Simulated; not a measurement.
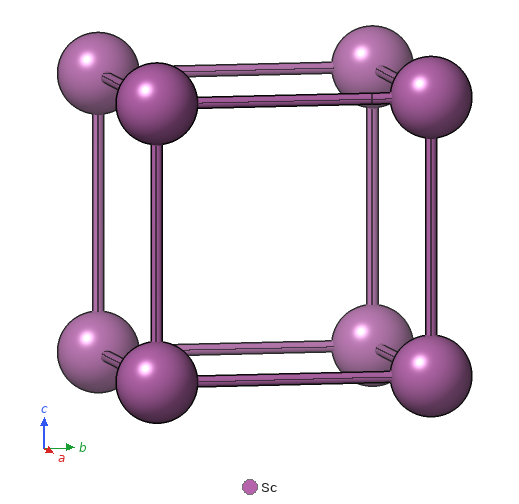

The image is a ball-and-stick drawing of a crystal, viewed slightly off an axis. The edges of the conventional unit cell are marked.

What is the number of atoms per cell?

Answer. 1 (scandium), counting shared atoms by their share.

Name the structure type.

Answer. Simple cubic (α-Po type).

How do the bonded atoms link up through the crystal?

Answer. The bonds build a three-dimensional framework.

Origin of the cell: a textbook structure type filled with this element (whether it is the usual form wasn't checked). The geometry is the end of a relaxation with DFT PBEsol, scalar-relativistic, plane waves, PAW.

The PBEsol cell relaxation behind this took 6.8 s of wall time on one thread (processor not recorded). The program was a development build.
